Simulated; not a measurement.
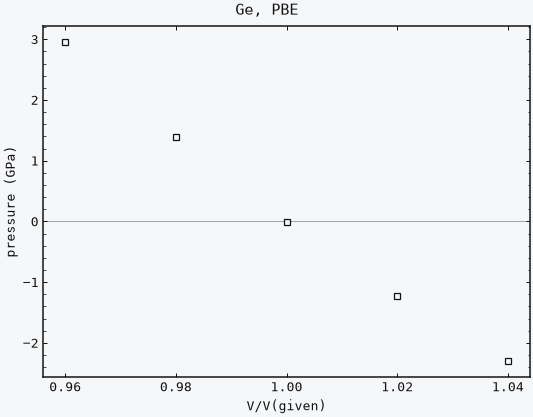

Plotted: pressure against V/V(given) for Ge, space group Im-3m (No. 229).

Cell as given: a = 2.919 Å, b = 2.919 Å, c = 2.919 Å, α = 109.47°, β = 109.47°, γ = 109.47°; 1 atom.

How it was computed, with an electronic-structure code: periodic Kohn-Sham DFT of a crystal at fixed atoms, scaled to the stated factor times the given cell; pressure positive in compression. Level: PBE.

method frozen-core PAW; relativity scalar; k mesh 20×20×20; occupations Fermi–Dirac; smearing width 0.03 eV; wave cutoff 420 eV; PAW set soft_2.

V(given) is 19.14 Å³/atom.

Give the values behind the plot as a table.

```tsv
V/V(given)	pressure (GPa)
0.96	2.960
0.98	1.393
1.00	-0.003
1.02	-1.230
1.04	-2.304
```

Run times: 5 timed runs behind this took 3.5 to 9.4 s of wall time each (median 4.1 s), on one thread (processor not recorded). The program was a development build.
